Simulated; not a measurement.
```
CELL_PARAMETERS angstrom
4.80252 0.00000 0.00000
0.00000 4.80252 0.00000
0.00000 0.00000 9.60504
ATOMIC_POSITIONS crystal
Cr 0.00000 0.00000 0.00000
Cl 0.50000 0.00000 0.00000
Cl 0.00000 0.00000 0.25000
Cl 0.00000 0.50000 0.00000
Cr 0.00000 0.00000 0.50000
Cl 0.50000 0.00000 0.50000
Cl 0.00000 0.00000 0.75000
Cl 0.00000 0.50000 0.50000
```

Space group Pm-3m; started from the ReO3 prototype, which need not be the ambient phase; Hubbard U of 3.7 eV on Cr d only; spin-polarised.

All numbers below come from DFT PBE+U, scalar-relativistic, plane waves, PAW.

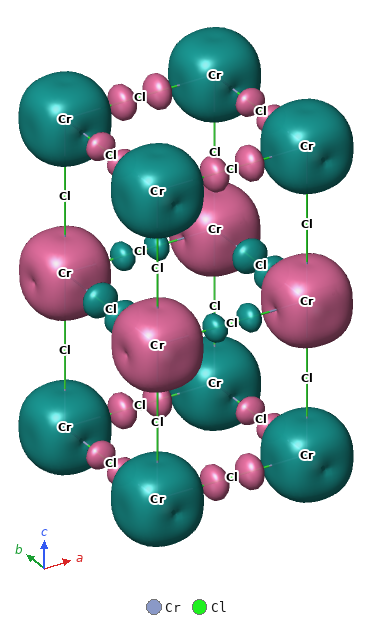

CrCl$_{3}$. Isosurfaces of the spin density at +0.04 (teal) and −0.04 e/Å³ (pink), seen at an oblique angle. Sticks mark near contacts.

**Which atoms carry the moments, and with what signs?**

The spin density sits on Cr: +3.0 μB and −3.0 μB in one cell of 8 atoms, with smaller moments on other sites: Cl (±0.07 μB): antiferromagnetic in this solution, which needn't be the ground state, with some nearest magnetic neighbours parallel and some opposed. The cell of the calculation (8 atoms) carries 0.0 μB of net spin moment.

Cost: the PBE+U single point behind this (8 atoms in its input) took 45 s on 2 threads of Arm Neoverse V2, with a peak memory of 0.9 GiB. Launch command: `dft run input.yaml --threads 2 --pin off --max-ram 2662MiB --backend cpu --events-out ev --progress --plain --runs-dir out`. The host was shared, so the time is rough. The program was a development build.
